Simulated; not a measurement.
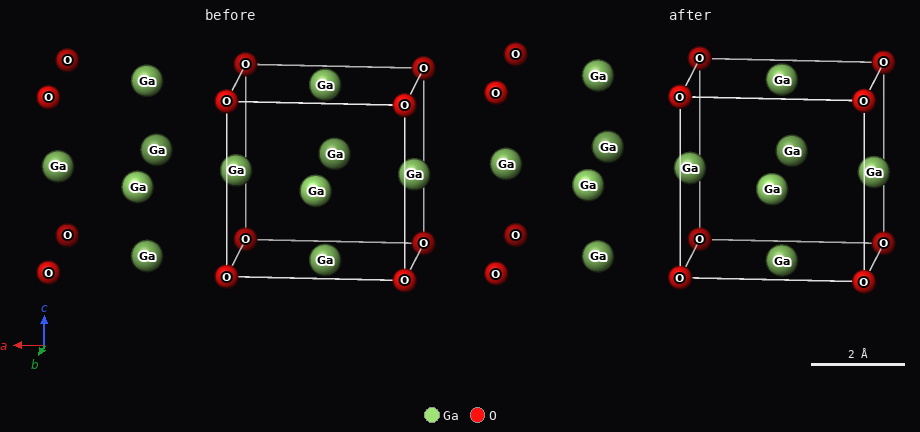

The structure of solid Ga₃O (built on the Cu3Au (L1_2)_221 type) (coarse preliminary run) before (left) and after (right) a relaxation, at one scale.

The picture is a ball-and-stick view of the cell of the calculation, repeated 2 × 1 × 1 with one cell outlined, seen from a free direction.

Case: Cu3Au (L1_2) type (Pm-3m, No. 221).

Computed with DFT PBE, scalar-relativistic, plane waves, PAW.

Input
```yaml
crystal:
  lattice:
    - [3.8909081014, 0.0, 0.0]
    - [0.0, 3.8909081014, 0.0]
    - [0.0, 0.0, 3.8909081014]
  atoms:
    - { symbol: Ga, position: [0.0, 0.5, 0.5] }
    - { symbol: Ga, position: [0.5, 0.0, 0.5] }
    - { symbol: Ga, position: [0.5, 0.5, 0.0] }
    - { symbol: O, position: [0.0, 0.0, 0.0] }
basis:
  ecutwfc: 420
kpoints:
  mp_grid: { grid: [4, 4, 4] }
hamiltonian:
  xc: pbe
scf:
  occupations: { method: gaussian, width: 0.1 }
  lower_state_search: "off"
output:
  forces: true
  stress: true
  eigenvalues: true
relax:
  adjacent_minimum: "off"
  f_tol: 0.04
  max_steps: 70
  cell: { stress_tol: 0.4 }
```

Launched with:
```bash
dft run input.yaml --threads 1 --pin off --max-ram 2560MiB --backend cpu --events-out ev --progress --plain --runs-dir out
```

What changed between the two?

Over 1 accepted move (2 points after the start) the energy falls by 0.144 eV per cell of the calculation. All forces vanish by symmetry, so only the cell relaxes. Pressure: 7.34 GPa at the start and 0.37 GPa at the end. At 1 point the geometry stayed and the basis and grid were re-selected for the new cell (energy shift of 14.9 meV per cell of the calculation at most each time). The atoms keep their places relative to the cell (all moves are under 0.005 Å). The volume changes by +10.1 %, with a = b = c 3.891 → 4.018 Å (+3.3 %). The space group stays Pm-3m (No. 221).

Limits of the set-up: the k-point mesh may be coarse for a cell with partly filled bands.

The PBE cell relaxation behind this (4 atoms in its input) needed 4.9 s of wall time on one thread of Arm Neoverse V1, with a peak memory of 0.3 GiB. The host was shared with other jobs. The program was a development build.
